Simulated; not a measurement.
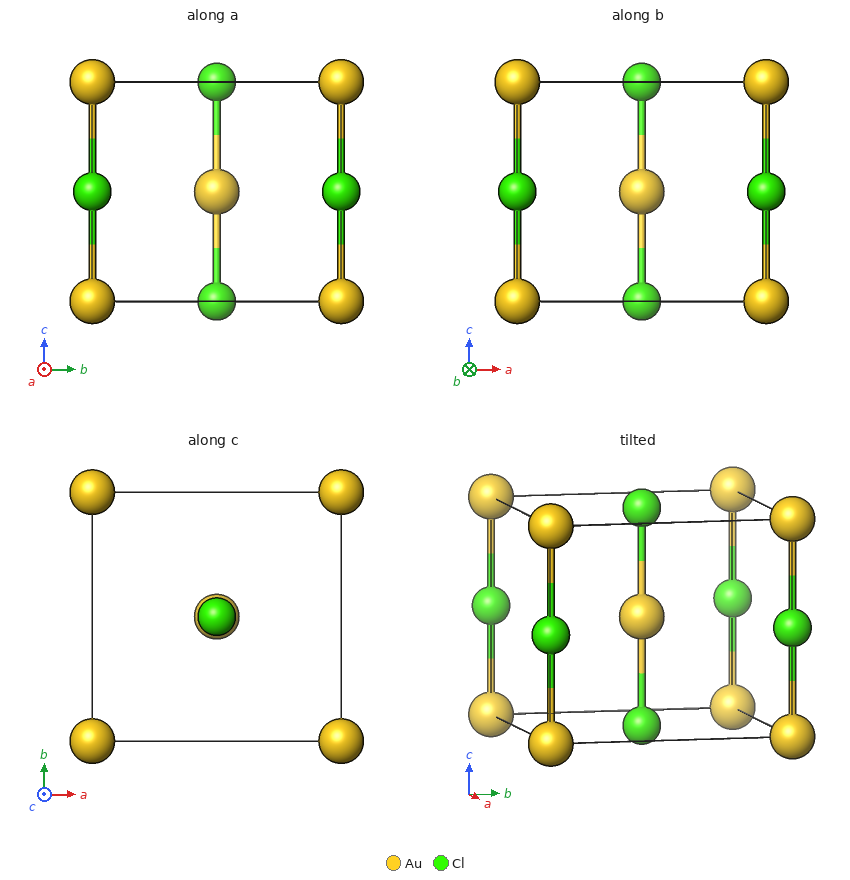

The crystal in a ball-and-stick representation, seen along the a axis, along the b axis, along the c axis and slightly off an axis. Thin lines show the conventional unit cell, with boundary atoms drawn in all their periodic places.

Lattice parameters: a = 5.2763 Å, b = 5.2763 Å, c = 4.6490 Å, α = 90.000°, β = 90.000°, γ = 90.000°.

Q: Express the structure as a CIF with its space group and independent sites.

A:
```cif
data_structure
_symmetry_space_group_name_H-M 'I 4/m m m'
_symmetry_Int_Tables_number 139
_cell_length_a 5.2763
_cell_length_b 5.2763
_cell_length_c 4.6490
_cell_angle_alpha 90.000
_cell_angle_beta 90.000
_cell_angle_gamma 90.000
_cell_volume 129.43
loop_
_atom_site_label
_atom_site_type_symbol
_atom_site_symmetry_multiplicity
_atom_site_Wyckoff_symbol
_atom_site_fract_x
_atom_site_fract_y
_atom_site_fract_z
_atom_site_occupancy
Au1 Au 2 a 0.0000 0.0000 0.0000 1
Cl1 Cl 2 b 0.0000 0.0000 0.5000 1
```

The structure was taken from a random cell made by a generator, so it need not be a real form of the compound. Earlier steps of the study may have refined or changed the cell and positions. It went into a calculation with the program.

Timing: the PBE single point behind this (4 atoms in its input) needed 3 s of wall time on one thread of Arm Neoverse V1, with a peak memory of 0.35 GiB. The command was `dft run input.yaml --threads 1 --pin off --max-ram 2560MiB --backend cpu --events-out ev --progress --plain --runs-dir out`. The host was shared, and the program was a development build.
